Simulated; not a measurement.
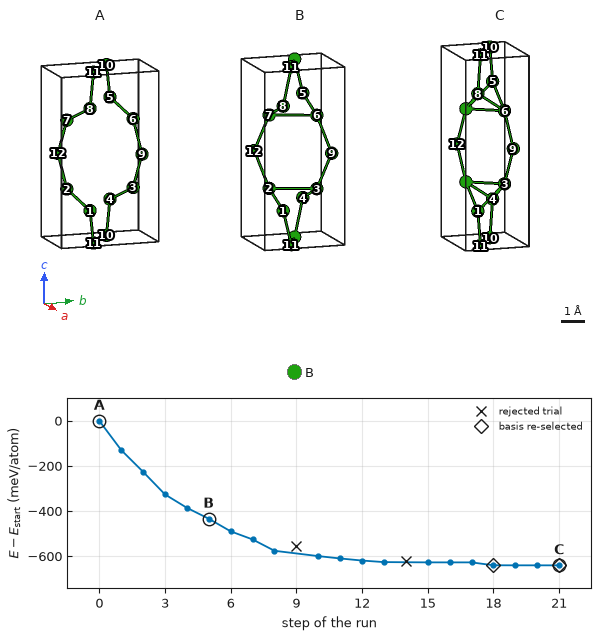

Frames of a relaxation of crystalline B (a generated structure, set up in Pnnm) (coarse preliminary run), marked on the history of the run. Style: ball-and-stick. Shown: the cell of the calculation, slightly off an axis.

These are results of DFT PBE, scalar-relativistic, plane waves, PAW, not measurements.

Input
```yaml
crystal:
  lattice:
    - [2.72588219, 0.0, 0.0]
    - [0.0, 4.5304882, 0.0]
    - [0.0, 0.0, 7.69368516]
  atoms:
    - { symbol: B, position: [0.88427542, 0.31799787, 0.20122933] }
    - { symbol: B, position: [0.38427542, 0.18200213, 0.29877067] }
    - { symbol: B, position: [0.61572458, 0.81799787, 0.29877067] }
    - { symbol: B, position: [0.11572458, 0.68200213, 0.20122933] }
    - { symbol: B, position: [0.11572458, 0.68200213, 0.79877067] }
    - { symbol: B, position: [0.61572458, 0.81799787, 0.70122933] }
    - { symbol: B, position: [0.38427542, 0.18200213, 0.70122933] }
    - { symbol: B, position: [0.88427542, 0.31799787, 0.79877067] }
    - { symbol: B, position: [0.74742706, 0.8809678, 0.5] }
    - { symbol: B, position: [0.24742706, 0.6190322, 0.0] }
    - { symbol: B, position: [0.75257294, 0.3809678, 0.0] }
    - { symbol: B, position: [0.25257294, 0.1190322, 0.5] }
basis:
  ecutwfc: 420
kpoints:
  mp_grid: { grid: [6, 4, 2] }
hamiltonian:
  xc: pbe
scf:
  occupations: { method: gaussian, width: 0.1 }
  lower_state_search: "off"
output:
  forces: true
  stress: true
  eigenvalues: true
relax:
  adjacent_minimum: "off"
  f_tol: 0.04
  max_steps: 70
  cell: { stress_tol: 0.4 }
```

Command:
```bash
dft run input.yaml --threads 1 --pin off --max-ram 2560MiB --backend cpu --events-out ev --progress --plain --runs-dir out
```

Q: Describe the path.

A: After 17 accepted moves (21 points after the start) the energy has fallen by 640 meV per atom. The largest force component goes from 1.9 to 0.014 eV/Å. The pressure goes from 30.25 to 0.00 GPa. The line search rejected the trial steps at points 9, 14 of the run, counted from 0. The SCF was repeated twice at an unchanged geometry on a basis and grid sized afresh for the cell, which shifted the energy by 12.8 meV per atom at most. The largest moves relative to the cell, 0.24 Å, are those of 8 atoms (B1, B2, B3, B4 and others). B3 goes in a general direction near [1 −2 0]. The volume changes by −12.1 %, with a 2.726 → 3.290 Å (+20.7 %), b 4.530 → 2.958 Å (−34.7 %), c 7.694 → 8.587 Å (+11.6 %). Some distances before and after: B1–B4 2.950 → 1.758 Å, B1–B3 2.496 → 1.912 Å, B10–B11 1.727 → 2.036 Å, B1–B2 1.673 → 1.927 Å. New near contacts form: B1–B4 (2.95 → 1.76 Å), B2–B3 (2.95 → 1.76 Å), B5–B8 (2.95 → 1.76 Å), B6–B7 (2.95 → 1.76 Å). Bond angles that change, for instance: B6–B5–B8 93.0° → 62.1°, B9–B12–B9 103.3° → 119.5°, B6–B5–B8 129.4° → 117.4°. The space group stays Pnnm (No. 58). Cost: 94 s on 1 thread of Arm Neoverse V1, on a shared host, peak memory 0.36 GiB. Energy changes below include the shifts from bases selected anew. From step 0 to 5: B atoms move most (0.20 Å), energy −434 meV per atom. From step 5 to 21: B atoms move most (0.21 Å), volume −12.1 %, energy −206 meV per atom.

```json
{"step": "0", "E − E(0), meV/atom": "0.00", "largest force component, eV/Å": "1.8805", "pressure, GPa": "30.25", "volume, Å³/atom": "7.918", "note": ""}
{"step": "1", "E − E(0), meV/atom": "-129.52", "largest force component, eV/Å": "1.4106", "pressure, GPa": "13.57", "volume, Å³/atom": "8.381", "note": ""}
{"step": "2", "E − E(0), meV/atom": "-225.82", "largest force component, eV/Å": "0.8254", "pressure, GPa": "2.57", "volume, Å³/atom": "8.660", "note": ""}
{"step": "3", "E − E(0), meV/atom": "-325.94", "largest force component, eV/Å": "0.9879", "pressure, GPa": "-3.78", "volume, Å³/atom": "8.560", "note": ""}
{"step": "4", "E − E(0), meV/atom": "-385.13", "largest force component, eV/Å": "0.5236", "pressure, GPa": "-6.71", "volume, Å³/atom": "8.307", "note": ""}
{"step": "5", "E − E(0), meV/atom": "-433.55", "largest force component, eV/Å": "0.4180", "pressure, GPa": "-5.62", "volume, Å³/atom": "7.924", "note": ""}
{"step": "6", "E − E(0), meV/atom": "-489.37", "largest force component, eV/Å": "0.5150", "pressure, GPa": "-1.97", "volume, Å³/atom": "7.496", "note": ""}
{"step": "7", "E − E(0), meV/atom": "-525.17", "largest force component, eV/Å": "0.6078", "pressure, GPa": "4.11", "volume, Å³/atom": "7.103", "note": ""}
{"step": "8", "E − E(0), meV/atom": "-575.42", "largest force component, eV/Å": "1.1855", "pressure, GPa": "8.28", "volume, Å³/atom": "6.800", "note": ""}
{"step": "9", "E − E(0), meV/atom": "-552.60", "largest force component, eV/Å": "1.2325", "pressure, GPa": "8.81", "volume, Å³/atom": "6.697", "note": "rejected"}
{"step": "10", "E − E(0), meV/atom": "-599.03", "largest force component, eV/Å": "0.7747", "pressure, GPa": "1.19", "volume, Å³/atom": "6.963", "note": ""}
{"step": "11", "E − E(0), meV/atom": "-609.44", "largest force component, eV/Å": "0.6185", "pressure, GPa": "-1.25", "volume, Å³/atom": "7.023", "note": ""}
{"step": "12", "E − E(0), meV/atom": "-618.67", "largest force component, eV/Å": "0.1925", "pressure, GPa": "-2.92", "volume, Å³/atom": "7.062", "note": ""}
{"step": "13", "E − E(0), meV/atom": "-625.54", "largest force component, eV/Å": "0.1237", "pressure, GPa": "-1.44", "volume, Å³/atom": "6.975", "note": ""}
{"step": "14", "E − E(0), meV/atom": "-622.89", "largest force component, eV/Å": "0.1347", "pressure, GPa": "-1.24", "volume, Å³/atom": "6.929", "note": "rejected"}
{"step": "15", "E − E(0), meV/atom": "-626.76", "largest force component, eV/Å": "0.0312", "pressure, GPa": "-0.02", "volume, Å³/atom": "6.917", "note": ""}
{"step": "16", "E − E(0), meV/atom": "-626.80", "largest force component, eV/Å": "0.0054", "pressure, GPa": "0.11", "volume, Å³/atom": "6.918", "note": ""}
{"step": "17", "E − E(0), meV/atom": "-626.80", "largest force component, eV/Å": "0.0026", "pressure, GPa": "-0.05", "volume, Å³/atom": "6.922", "note": ""}
{"step": "18", "E − E(0), meV/atom": "-639.57", "largest force component, eV/Å": "0.0307", "pressure, GPa": "1.34", "volume, Å³/atom": "6.922", "note": "same geometry, new basis"}
{"step": "19", "E − E(0), meV/atom": "-639.85", "largest force component, eV/Å": "0.0178", "pressure, GPa": "-0.27", "volume, Å³/atom": "6.969", "note": ""}
{"step": "20", "E − E(0), meV/atom": "-639.87", "largest force component, eV/Å": "0.0139", "pressure, GPa": "-0.01", "volume, Å³/atom": "6.963", "note": ""}
{"step": "21", "E − E(0), meV/atom": "-639.95", "largest force component, eV/Å": "0.0138", "pressure, GPa": "0.00", "volume, Å³/atom": "6.963", "note": "same geometry, new basis"}
```

Limits of the set-up: the k-point mesh may be coarse for a cell with partly filled bands.
